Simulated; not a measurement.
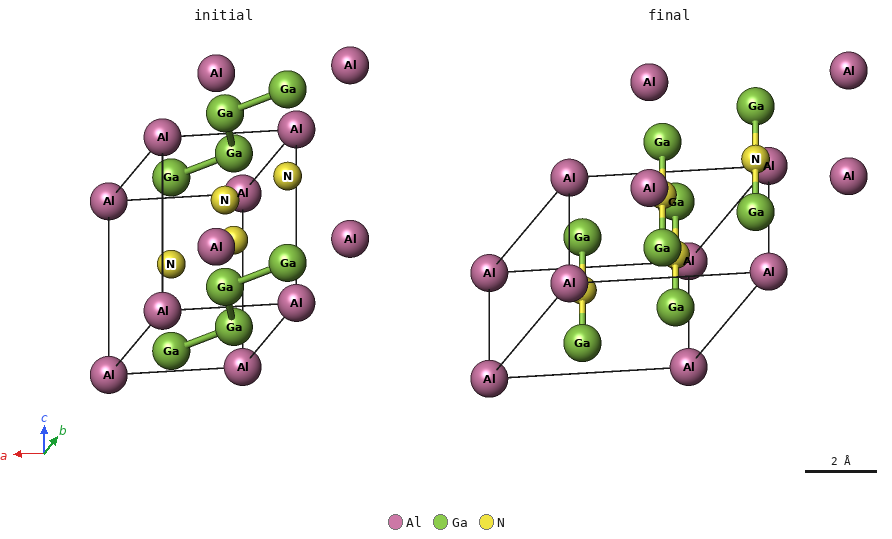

The structure of solid AlGa$_{2}$N$_{2}$ (a generated structure, set up in P6/mmm) (coarse preliminary run) before (left) and after (right) a relaxation, at one scale.

The picture is a ball-and-stick view of the cell of the calculation, repeated 1 × 2 × 1 with one cell outlined, seen from a free direction.

All numbers below come from DFT PBE, scalar-relativistic, plane waves, PAW. Set-up: plane-wave cutoff 420 eV; k-point mesh 6 × 6 × 4; occupations gaussian; smearing width 0.1 eV; no spin polarisation; cell and atoms relaxed; force threshold 0.04 eV/Å; at most 70 steps.

### Describe what moved and what it gained.

Over 18 accepted moves (21 points after the start) the energy falls by 1784 meV per atom. All forces vanish by symmetry, so only the cell relaxes. Pressure: 34.17 GPa at the start and 0.12 GPa at the end. At 3 points the geometry stayed and the basis and grid were re-selected for the new cell (energy shift of 70.6 meV per atom at most each time). No atom moves by more than 0.005 Å relative to the cell. The drawn cell changes as follows: a = b 3.796 → 5.651 Å (+48.9 %), c 5.718 → 3.484 Å (−39.1 %); the volume changes by +35.0 %. Some distances before and after: Ga–N 2.859 → 1.742 Å, Ga–Ga 2.191 → 3.262 Å, Al–Ga 2.191 → 3.262 Å. New near contacts form: Ga–N (2.86 → 1.74 Å). Near contacts open: Ga–Ga (2.19 → 3.26 Å). The space group stays P6/mmm (No. 191). The run took 68 s on 1 thread of Intel(R) Xeon(R) Platinum 8375C CPU @ 2.90GHz (Ice Lake) (shared host), peak memory 0.46 GiB.
